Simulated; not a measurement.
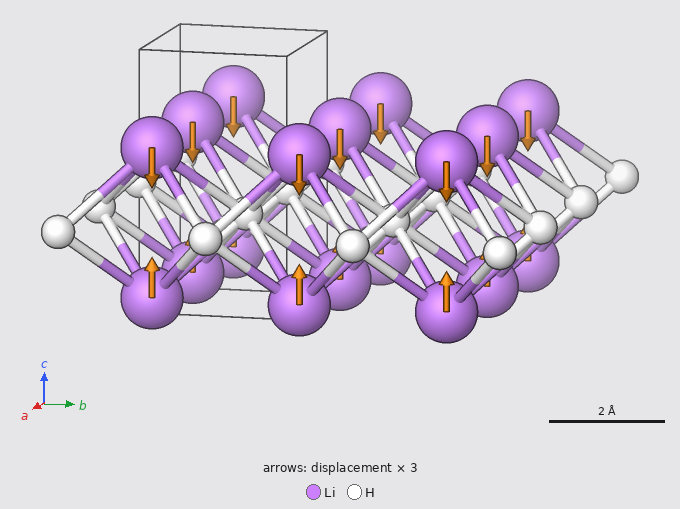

This is a relaxation of a crystal of Li₂H (a generated structure, set up in P4/mmm) (coarse preliminary run). The starting structure is drawn; orange arrows show the displacements (the part carried along by the change of the cell is left out), magnified 3 times.

The picture is a ball-and-stick view of the cell of the calculation, repeated 3 × 3 × 1 with one cell outlined, seen slightly off an axis.

Method: DFT PBE, scalar-relativistic, plane waves, PAW.

Input file:
```yaml
crystal:
  lattice:
    - [2.66111238, 0.0, 0.0]
    - [0.0, 2.66111238, 0.0]
    - [0.0, 0.0, 4.65316898]
  atoms:
    - { symbol: Li, position: [0.5, 0.5, 0.21472872] }
    - { symbol: Li, position: [0.5, 0.5, 0.78527128] }
    - { symbol: H, position: [0.0, 0.0, 0.5] }
basis:
  ecutwfc: 420
kpoints:
  mp_grid: { grid: [6, 6, 4] }
hamiltonian:
  xc: pbe
scf:
  occupations: { method: gaussian, width: 0.1 }
  lower_state_search: "off"
output:
  forces: true
  stress: true
  eigenvalues: true
relax:
  adjacent_minimum: "off"
  f_tol: 0.04
  max_steps: 70
  cell: { stress_tol: 0.4 }
```

Run as
```bash
dft run input.yaml --threads 1 --pin off --max-ram 2048MiB --backend cpu --events-out ev --progress --plain --runs-dir out
```

Describe the change and its energy.

Answer. The largest moves relative to the cell, 0.24 Å, are those of Li1 and Li2. Li2 goes along −c. H stays in place. The volume changes by +2.6 %, with a = b 2.661 → 2.562 Å (−3.7 %), c 4.653 → 5.152 Å (+10.7 %). Near-neighbour distances that change, for instance: Li1–Li2 1.998 → 2.701 Å, Li1–Li2 (another image) 2.655 → 2.451 Å, Li1–H3 2.303 → 2.187 Å. Near contacts open: Li1–Li2 (2.00 → 2.70 Å). The space group stays P4/mmm (No. 123). Over 4 accepted moves (5 points after the start) the energy falls by 0.596 eV per cell of the calculation. Largest force component: 2.1 eV/Å at the start, 0.0093 eV/Å at the end. The pressure goes from 1.56 to 0.04 GPa. The SCF was repeated once at an unchanged geometry on a basis and grid sized afresh for the cell, which shifted the energy by 1.0 meV per cell of the calculation at most.

Limits of the set-up: the k-point mesh may be coarse for a cell with partly filled bands.

The PBE cell relaxation behind this (3 atoms in its input) needed 1.8 s of wall time on one thread of AMD EPYC 9R45 (Zen 5), with a peak memory of 0.34 GiB. The host was shared, and the program was a development build.
